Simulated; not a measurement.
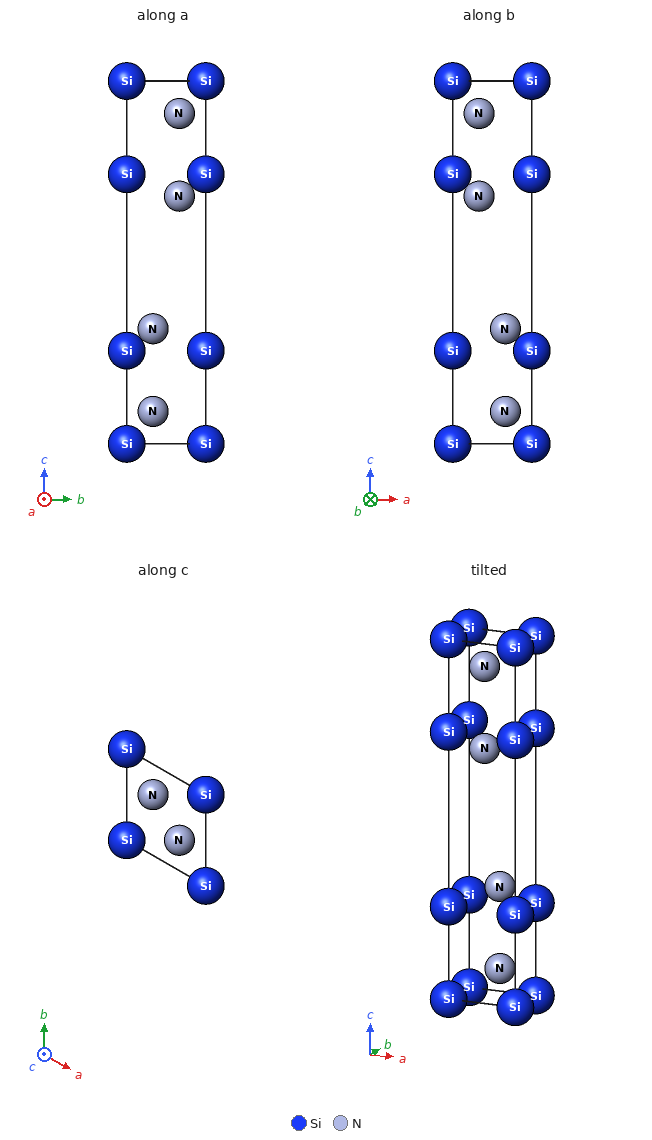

Drawn in the spheres-only manner and seen along the a axis, along the b axis, along the c axis and slightly off an axis. The wireframe shows the conventional unit cell.

Lattice parameters: a = 2.806 Å, b = 2.806 Å, c = 11.158 Å, α = 90.00°, β = 90.00°, γ = 120.00°.

> From the views, write a table of Wyckoff sites, with free fractional coordinates to two decimals.

Space group P-3m1 (No. 164).
```json
{"atom": "Si", "site": "2c", "x": "0.00", "y": "0.00", "z": "0.74"}
{"atom": "Si", "site": "1a", "x": "0.00", "y": "0.00", "z": "0.00"}
{"atom": "N", "site": "2d", "x": "0.3333", "y": "0.6667", "z": "0.91"}
{"atom": "N", "site": "2d", "x": "0.6667", "y": "0.3333", "z": "0.32"}
```

Its origin is a structure type filled with these elements by a generator (whether the compound takes this form wasn't checked). Earlier steps of the study, as a rule a relaxation of our own, may have changed the cell and positions, so they can lie some per cent off the listed ones. An electronic-structure calculation with the program was run on it.

Time and hardware: the PBE single point behind this (7 atoms in its input) took 2.1 min (wall time) on one thread of Intel Xeon Platinum 8375C (Ice Lake), with a peak memory of 0.54 GiB. The host was shared, and the program was a development build.
